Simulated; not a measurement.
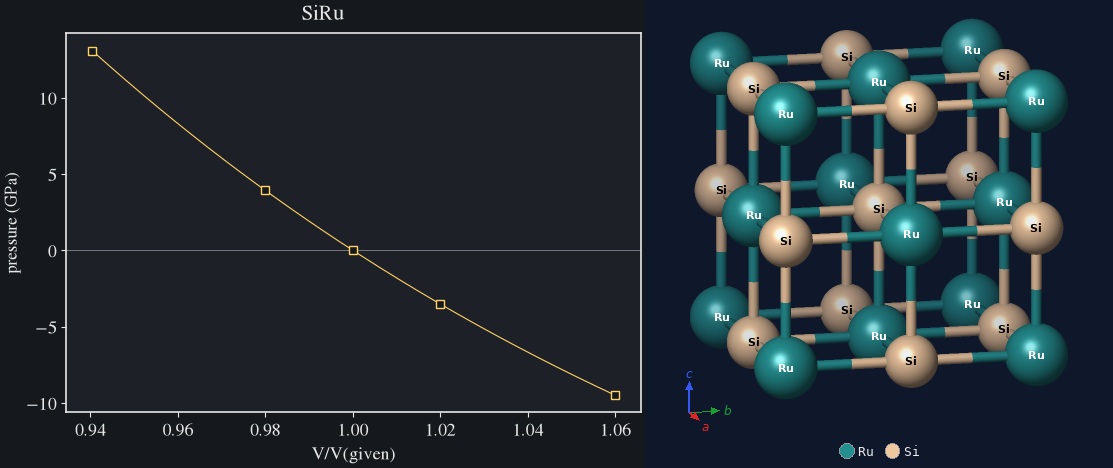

Computed with an electronic-structure code: periodic Kohn-Sham DFT of a crystal at fixed atoms, scaled to the stated factor times the given cell; pressure positive in compression. Level: PBE.

```csv
setting,value
method,frozen-core PAW
relativity,scalar
k mesh,12×12×12
occupations,Fermi–Dirac
smearing width,0.08 eV
wave cutoff,420 eV
PAW set,soft_2
```

Cell as given: a = 3.455 Å, b = 3.455 Å, c = 3.455 Å, α = 60.00°, β = 60.00°, γ = 60.00°; 2 atoms.

Figure. Pressure against V/V(given) for SiRu, space group Fm-3m (No. 225) (cell built by us, not taken from a database). The conventional cell is drawn beside the plot.

V(given) is 14.58 Å³/atom.

The pressure falls from 13.1 GPa at V/V(given) 0.941 to −9.5 GPa at 1.060, and changes sign near 1.000. The volume at zero pressure from a fit of the pressures is 14.6 Å³/atom. The bulk modulus from that fit is 187 GPa.

Input of one of the runs behind the figure:
```
crystal:
  lattice:
    - [0.0, 2.4429284933, 2.4429284933]
    - [2.4429284933, 0.0, 2.4429284933]
    - [2.4429284933, 2.4429284933, 0.0]
  atoms:
    - { symbol: Ru, position: [0.0, 0.0, 0.0] }
    - { symbol: Si, position: [0.5, 0.5, 0.5] }
kpoints:
  mp_grid: { grid: [12, 12, 12] }
  band_path:
    path:
      - [0.0, 0.0, 0.0]
      - [0.5, 0.0, 0.5]
      - [0.625, 0.25, 0.625]
      - [0.375, 0.375, 0.75]
      - [0.0, 0.0, 0.0]
      - [0.5, 0.5, 0.5]
      - [0.5, 0.25, 0.75]
      - [0.5, 0.0, 0.5]
    npoints: 8
scf:
  occupations: { method: fermi_dirac, width: 0.08 }
hamiltonian:
  xc: pbe
  pseudopotentials: { kind: paw }
output:
  forces: true
  stress: true
  eigenvalues: true
  efg: { contact_densities: true }
  populations: true
  bader: true
  dos: { projected: true, de: 0.2, e_range: [-14, 8] }
```

Time and hardware: 5 timed runs behind this (inputs of 2 atoms) took 2.4 to 12 s of wall time each (median 2.5 s), on one thread (processor not recorded). The program was a development build.
